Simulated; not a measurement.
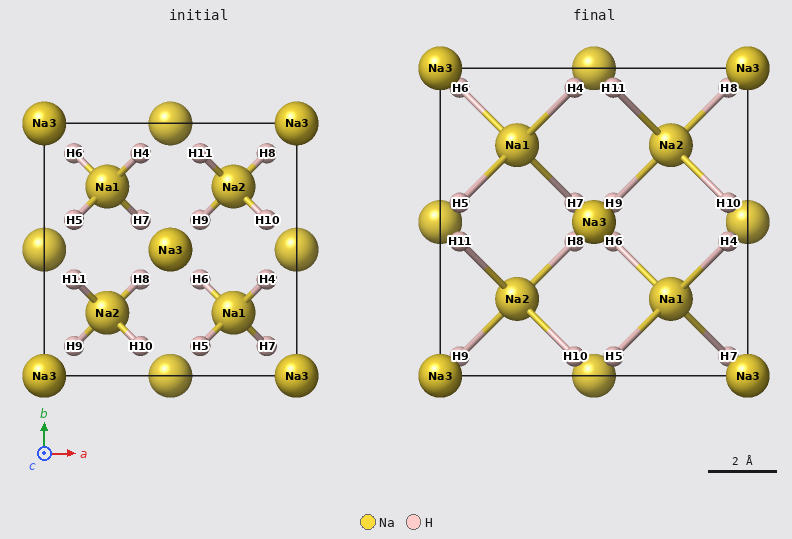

The structure of crystalline Na3H8 (a generated structure, set up in Fm-3m) (coarse preliminary run) before (left) and after (right) a relaxation, at one scale.

The picture is a ball-and-stick view of the conventional cell (4 times the calculation's cell), seen along the c axis. Lengths and directions refer to the drawn axes.

Method: DFT PBE, scalar-relativistic, plane waves, PAW. (plane-wave cutoff 420 eV; k-point mesh 4 × 4 × 4; occupations gaussian; smearing width 0.1 eV; no spin polarisation; cell and atoms relaxed; force threshold 0.04 eV/Å; at most 70 steps)

> What changed between the two?

The largest moves relative to the cell, 0.87 Å, are those of 8 atoms (H4, H5, H6, H7 and others). H9 goes along [−1 −1 −1]. Na stays in place. The drawn cell changes as follows: a = b = c 7.495 → 9.133 Å (+21.9 %); the volume changes by +80.9 %. Some distances before and after: Na1–H4 1.711 → 2.959 Å, Na1–Na3 3.245 → 3.955 Å. The space group stays Fm-3m (No. 225). Over 10 accepted moves (13 points after the start) the energy falls by 425 meV per atom. The largest force component goes from 1.4 to 0.001 eV/Å. The pressure goes from 8.60 to 0.04 GPa. The line search rejected the trial step at point 10 of the run, counted from 0. At 2 points the geometry stayed and the basis and grid were re-selected for the new cell (energy shift of 14.3 meV per atom at most each time).

Run time: the PBE cell relaxation behind this (11 atoms in its input) took 23 s of wall time on one thread of Intel Xeon Platinum 8259CL (Skylake/Cascade Lake), with a peak memory of 0.46 GiB. The command was `dft run input.yaml --threads 1 --pin off --max-ram 2048MiB --backend cpu --events-out ev --progress --plain --runs-dir out`. The host was shared with other jobs. The program was a development build.
